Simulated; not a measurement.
# Hf₃N₂: what the fields show

```yaml
crystal:
  lattice:
    - [3.21428, 0.00000, 0.00000]
    - [0.00000, 3.21428, 0.00000]
    - [0.00000, 0.00000, 13.58287]
  atoms:
    - { symbol: Hf, position: [0.00000, 0.00000, 0.33041] }
    - { symbol: Hf, position: [0.50000, 0.50000, 0.83041] }
    - { symbol: Hf, position: [0.50000, 0.50000, 0.16959] }
    - { symbol: Hf, position: [0.00000, 0.00000, 0.66959] }
    - { symbol: Hf, position: [0.00000, 0.00000, 0.00000] }
    - { symbol: Hf, position: [0.50000, 0.50000, 0.50000] }
    - { symbol: N, position: [0.00000, 0.00000, 0.16774] }
    - { symbol: N, position: [0.50000, 0.50000, 0.66774] }
    - { symbol: N, position: [0.50000, 0.50000, 0.33226] }
    - { symbol: N, position: [0.00000, 0.00000, 0.83226] }
```

Space group I4/mmm; a generated structure, not necessarily the stable one.

These are results of DFT PBE, scalar-relativistic, plane waves, PAW, not measurements.

The density is the valence pseudo-density of a PAW calculation; it isn't the true density close to the nuclei.

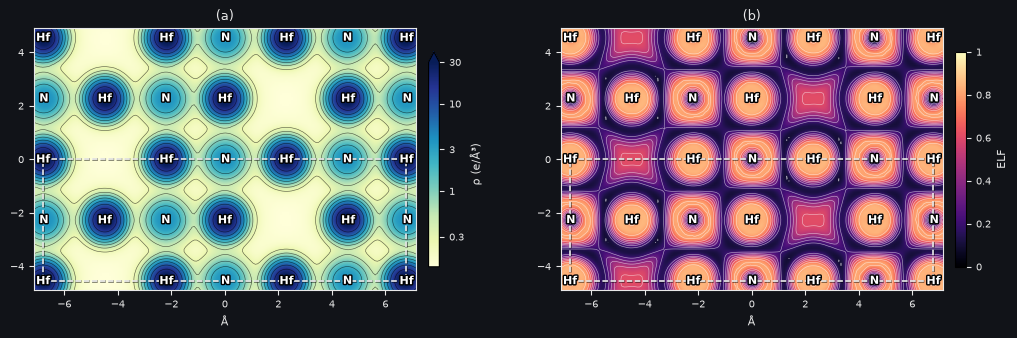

Figure 1. (a) valence charge density (pseudo); (b) electron localisation function on the (110) plane of the conventional cell.

Interpret the plot.

- Atoms in the plane: Hf and N.
- Hf–N (2.21 Å): the density is about 0.61 e/Å³ at the midpoint; the ELF peaks at about 0.80 in the valence shell of N, 0.6 Å from its nucleus, and drops to about 0.20 between the two atoms (no shared electron pair shows on this line).
- Hf–Hf (3.15 Å): ρ at the midpoint is about 0.2 e/Å³; the ELF is about 0.15 at the midpoint; no localised pair shows between them.
- Hf–N (2.27 Å): ρ is about 0.49 e/Å³ halfway; the ELF peaks at about 0.80 in the valence shell of N, 0.7 Å from its nucleus, and drops to about 0.15 between the two atoms: no localised pair shows between them.
- Hf–Hf (3.24 Å): ρ is about 0.17 e/Å³ halfway; the ELF is about 0.20 at the midpoint; no shared electron pair shows on this line.
- Between the atoms the lowest density in this plane is 0.14 e/Å³.
- The features right at Hf lie inside the PAW spheres, where the map follows smoothed inner orbitals and isn't to be read closely.

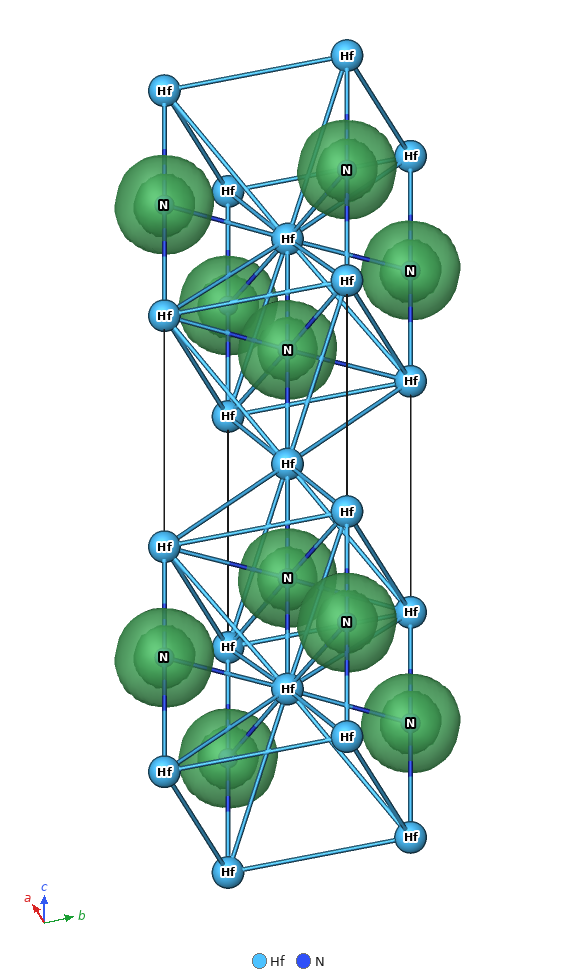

Figure 2. Isosurface of the ELF at 0.75 (green), seen at an oblique angle. Core shells and regions of very low density are left out. Sticks mark near contacts.

Where are the electrons localised?

At this value the surface marks out four regions wrapped around N (the valence shell of each), counted in one cell of 10 atoms. Any copies at cell faces, edges or corners count once.

Does the calculation give a band gap?

It has no gap at the Fermi level at this level of theory.

Run time: the PBE cell relaxation behind this (5 atoms in its input) took 7.2 min of wall time on one thread of Intel Xeon Platinum 8259CL (Skylake/Cascade Lake), with a peak memory of 0.92 GiB. The command was `dft run input.yaml --threads 1 --pin off --max-ram 2560MiB --backend cpu --events-out ev --progress --plain --runs-dir out`. The host was shared with other jobs. The program was a development build.
